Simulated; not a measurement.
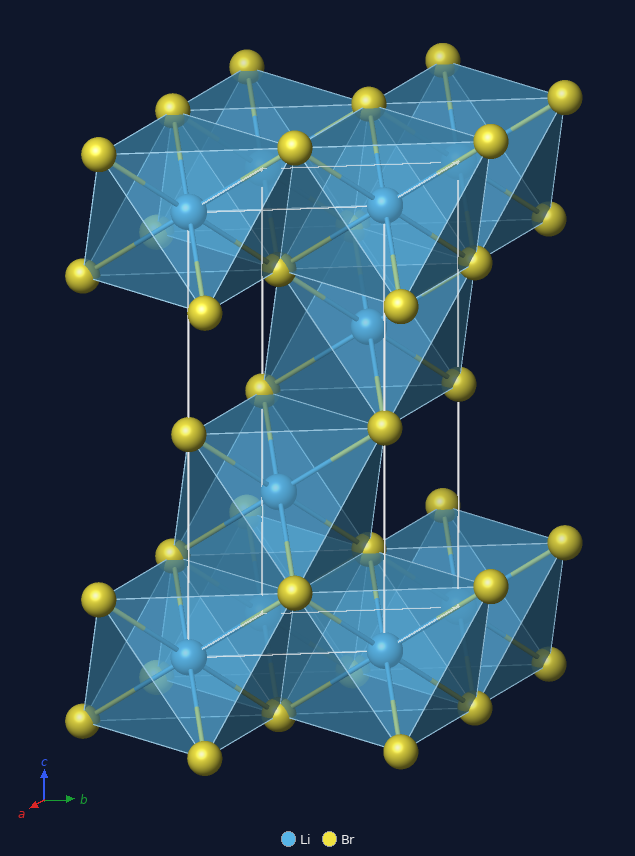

This polyhedral model is shown slightly off an axis. The parallelepiped is the conventional unit cell. A few atoms beyond the faces are included.

LiBr, space group R-3m (No. 166), a = 3.874 Å, b = 3.874 Å, c = 8.969 Å, α = 90.00°, β = 90.00°, γ = 120.00°. Starting structure: a structure type filled with these elements by a generator (whether the compound takes this form wasn't checked). The cell was then strained or its atoms displaced on purpose. It went into a calculation with the program.

This one geometry was computed with an electronic-structure code (DFT, plane waves, PAW) at three levels of theory: HSE06, r2SCAN and PBE. It was relaxed with r2SCAN and then strained.

**How does the band gap change with the level of theory?**

PBE: a gap of 4.99 eV, direct; r2SCAN: a gap of 5.90 eV, direct; HSE06: a gap of 6.22 eV, direct.

**Collect the results in a table.**

| level | cutoff (eV) | k-mesh of the run's cell | gap (eV) | pressure (GPa) |
| --- | --- | --- | --- | --- |
| HSE06 | 420 | 6×6×6 | 6.22 | 1.7 |
| r2SCAN | 500 | 8×8×8 | 5.90 | 1.8 |
| PBE | 420 | 8×8×8 | 4.99 | 2.3 |

Gaps are taken on the k-mesh or band path of each run.

Wall times with 2 atoms in the input: PBE single point, 0.68 s; r2SCAN single point, 1.5 s; HSE06 single point, 16 s. They ran on 4 threads (processor not recorded). This isn't a like-for-like benchmark. The program was a development build.
